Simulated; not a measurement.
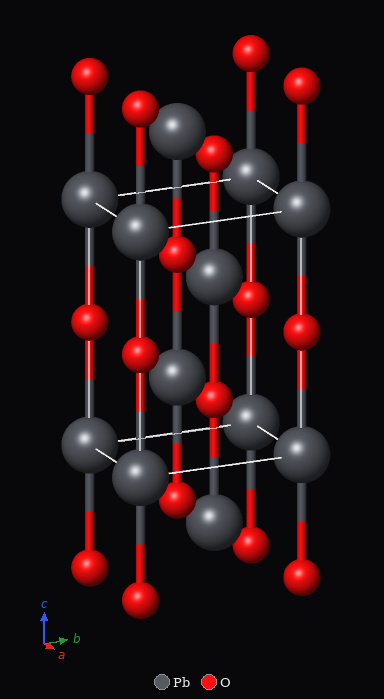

We look at a ball-and-stick model of the crystal slightly off an axis. The conventional unit cell is drawn as a box. Outside the box, the atoms bonded to those within are drawn.

PbO, space group R-3m (No. 166), a = 4.658 Å, b = 4.658 Å, c = 5.226 Å, α = 90.00°, β = 90.00°, γ = 120.00°. It goes back to a structure type filled with these elements by a generator (whether the compound takes this form wasn't checked). The cell was then strained or its atoms displaced on purpose. It was run through an electronic-structure code as a DFT input.

This one geometry was computed with an electronic-structure code (DFT, plane waves, PAW) at three levels of theory: PBE, r2SCAN and HSE06. It was relaxed with r2SCAN and then strained.

Which level gives the highest pressure at this volume, and what does that say about its equilibrium volume?

Highest: PBE (2.2 GPa), which points to the largest equilibrium volume. Lowest, with the smallest volume: HSE06 (-1.9 GPa). Levels within 0.5 GPa of each other can't be told apart.

How does the band gap change with the level of theory?

r2SCAN: a gap of 0.21 eV, indirect; HSE06: a gap of 0.21 eV, indirect; PBE: a gap of 0.21 eV, direct.

Collect the results in a table.

| level | cutoff (eV) | k-mesh of the run's cell | gap (eV) | pressure (GPa) |
| --- | --- | --- | --- | --- |
| PBE | 420 | 8×8×8 | 0.21 | 2.2 |
| r2SCAN | 500 | 8×8×8 | 0.21 | -1.0 |
| HSE06 | 420 | 6×6×6 | 0.21 | -1.9 |

Gaps are taken on the k-mesh, the band path or extra points of each run.

Wall times with 2 atoms in the input: PBE single point, 0.88 s; r2SCAN single point, 1.8 s; HSE06 single point, 29 s. They ran on 4 threads (processor not recorded). This isn't a like-for-like benchmark. The program was a development build.
